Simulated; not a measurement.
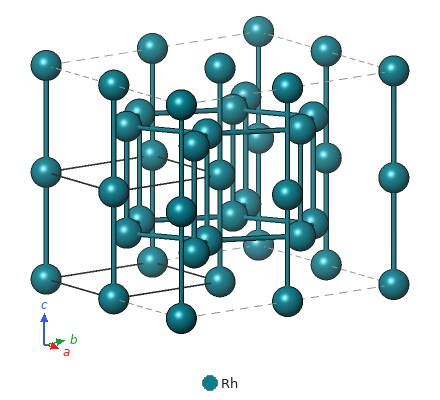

The structure; the drawing may span several cells.

Structure (in its standard cell), coordinates from a relaxation with the program, DFT, RPBE, plane waves (420 eV) with PAW, scalar-relativistic; the starting structure was generated, so it need not be a known form of this composition:

```
Rh
1.0
     4.36633    0.00000    0.00000
    -2.18317    3.78135    0.00000
     0.00000    0.00000    2.68045
Rh
3
Direct
  0.00000 0.00000 0.00000
  0.33333 0.66667 0.50000
  0.66667 0.33333 0.50000
```

What does the kinematic electron diffraction pattern along [211] look like at 200 kV (B = 0.5 Å²)?

The spots form a centred rectangular net (close to hexagonal) with both shortest vectors at d = 2.19 Å, 60.1° apart. They are -1 1 1 and 0 -1 1. The pattern has symmetry 2mm. Reflections such as 1 0 -2, 2 -2 -2, 0 2 -2 are allowed by the space group alone, but for these atoms absent or too weak to see.

Strongest reflections with d > 0.80 Å, one of each family (|F|² from tabulated Gaussian fits of the electron scattering factors, times a small damping for the curvature of the Ewald sphere):

| hkl | d (Å) | I (strongest = 100) |
| --- | --- | --- |
| 1 -2 0 | 2.183 | 100 |
| 1 -1 -1 | 2.187 | 45 |
| 2 -4 0 | 1.092 | 20 |
| 2 -3 -1 | 1.261 | 14 |
| 3 -5 -1 | 0.825 | 3 |
| 2 -1 -3 | 0.827 | 1 |

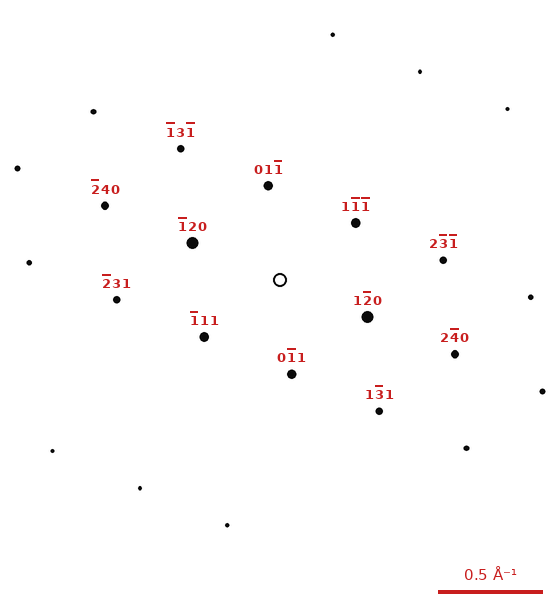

Calculated pattern, seen from the source side with [211] pointing towards the source.

Time and hardware: the RPBE relaxation behind this (3 atoms in its input) took 6.7 s on 2 threads (processor not recorded). The program was a development build.
